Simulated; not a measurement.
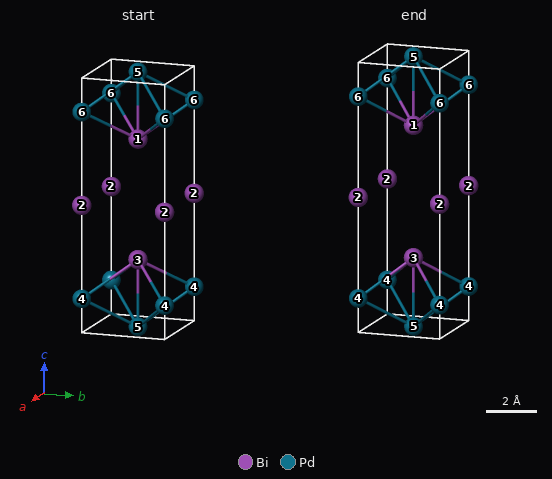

The structure of a crystal of BiPd (a generated structure, set up in P4/mmm) before (left) and after (right) a relaxation, at one scale.

A ball-and-stick model of the cell of the calculation, seen slightly off an axis.

The calculation used DFT PBE, scalar-relativistic, plane waves, PAW. (plane-wave cutoff 420 eV; k-point mesh 10 × 10 × 4; occupations gaussian; smearing width 0.1 eV; no spin polarisation; cell and atoms relaxed; force threshold 0.01 eV/Å; at most 80 steps)

Q: Summarise the run.

A: The largest moves relative to the cell, 0.097 Å, are those of Bi1 and Bi3. Bi3 goes along −c. By element the largest moves are Bi 0.097 Å, Pd 0.080 Å. The volume changes by +2.0 %, with a = b 3.572 → 3.505 Å (−1.9 %), c 10.623 → 11.255 Å (+6.0 %). Among the contacts that change: Bi1–Pd5 2.799 → 2.868 Å, Pd4–Pd5 2.896 → 2.857 Å, Bi1–Pd6 2.879 → 2.870 Å, Pd4–Pd6 2.833 → 2.840 Å. Bond angles that change, for instance: Pd6–Bi1–Pd6 122.6° → 119.4°. The space group stays P4/mmm (No. 123). The energy falls by 53.4 meV per cell of the calculation in 4 accepted moves (6 points after the start). The largest force component goes from 0.17 to 0.0019 eV/Å. The pressure goes from 0.34 to 0.01 GPa. The line search rejected the trial step at point 3 of the run, counted from 0. At 1 point the geometry stayed and the basis and grid were re-selected for the new cell (energy shift of 0.8 meV per cell of the calculation at most each time).

Time and hardware: the PBE cell relaxation behind this (6 atoms in its input) took 6.5 min on one thread of AMD EPYC (Zen 3), with a peak memory of 0.66 GiB. Launch command: `dft run input.yaml --threads 1 --pin off --max-ram 2560MiB --backend cpu --events-out ev --progress --plain --runs-dir out`. The host was shared, and the program was a development build.
